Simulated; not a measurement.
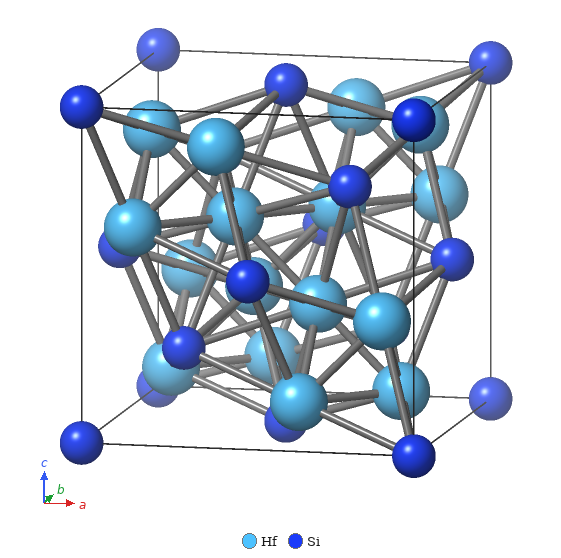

Ball-and-stick representation of a periodic structure, projected slightly off an axis. The box is the conventional unit cell; atoms on or close to its faces, edges and corners are drawn wherever they repeat. Cell: a = 7.95 Å, b = 7.95 Å, c = 7.95 Å, α = 90.00°, β = 90.00°, γ = 90.00°.

Provenance: a structure type filled with these elements by a generator (whether the compound takes this form wasn't checked). Earlier steps of the study may have refined or changed the cell and positions. The program was used for an electronic-structure calculation on it.

### Give a description of the structure.

Chemical formula Hf₂Si. Its lattice is face-centred cubic, its space group Fd-3m (No. 227). Among the common structure types it is cubic Laves phase (C15, MgCu₂ type). The cell comprises 8 formula units: 16 Hf, 8 Si. Each Hf has six Hf and six Si (about 2.8 Å to Hf, 3.3 Å to Si). The neighbours of Si are twelve Hf at about 3.3 Å. The bonds build a three-dimensional framework.

Electronic-structure method: DFT PBE, scalar-relativistic, plane waves, PAW. Parameters: a basis cut at 420 eV, k-points about 0.17 Å⁻¹ apart, Gaussian smearing of 0.1 eV, no spin polarisation.

### Is it conducting or gapped at this level?

No gap: in this calculation bands cross the Fermi level.

### How charged are the atoms, by the Bader scheme?

Hf +0.43 e; Si -0.86 e.

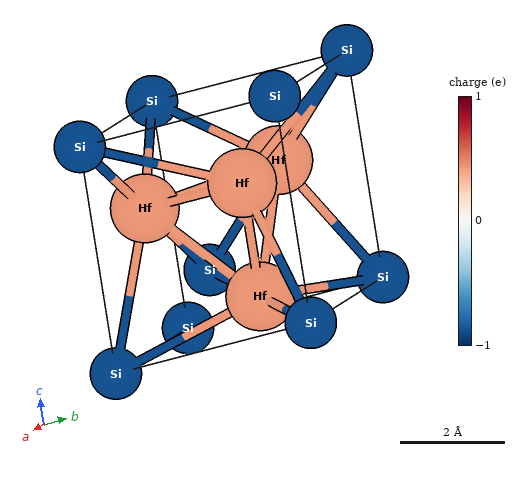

The atoms coloured by those charges. The run's cell of 6 atoms is drawn, so axes and origin can differ from the first picture.

### Do the forces and the stress vanish for this geometry?

Yes. All forces vanish to within 0.01 eV/Å. The pressure is 0.0 GPa, close to zero.

Cost: the PBE single point behind this (6 atoms in its input) took 63 s of wall time on one thread of Arm Neoverse V2, with a peak memory of 0.67 GiB. The command was `dft run input.yaml --threads 1 --pin off --max-ram 2048MiB --backend cpu --events-out ev --progress --plain --runs-dir out`. The host was shared with other jobs. The program was a development build.
